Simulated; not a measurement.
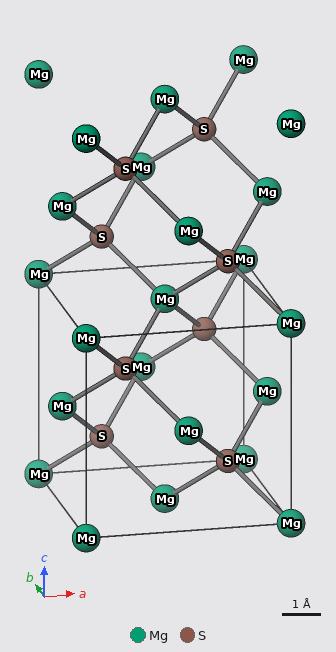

Reference structure: a crystal of MgS (built on the zincblende type) at its r2SCAN-relaxed geometry. The picture is a ball-and-stick view of the conventional cell (4 times the calculation's cell), repeated 1 × 1 × 2 with one cell outlined, seen from a free direction. Lengths and directions refer to the drawn axes.

Theory: DFT, PBE, plane waves, PAW. Settings: plane-wave cutoff 420 eV; k-point mesh 8 × 8 × 8; occupations fermi dirac; smearing width 0.02 eV; no spin polarisation.

The variant: All lengths are scaled by +4.0 % (volume +12.5 %). The atoms were relaxed with r2SCAN under that strain, and this is a single point on that geometry.

### Predict the response.

Some distances before and after: Mg–S 2.452 → 2.550 Å. The space group stays F-43m (No. 216). Energy change: +34.9 meV per atom. The pressure goes from 1.1 to −4.5 GPa. All forces vanish by symmetry.

Drawn alike, the variant:

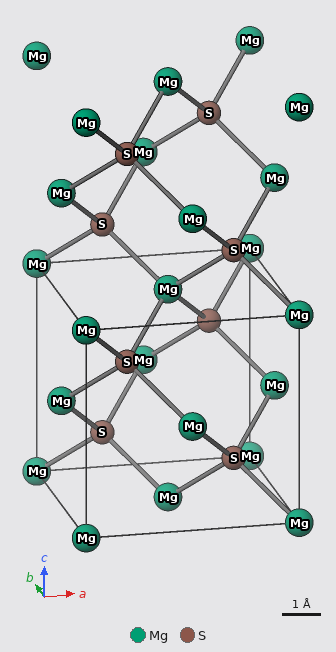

Run times: of two timed runs behind this (PBE single point; inputs of 2 atoms), the shorter took 0.85 s of wall time and the longer 0.93 s, on 2 threads of AMD EPYC 7R13 (Zen 3). The hosts were shared with other jobs. The program was a development build.
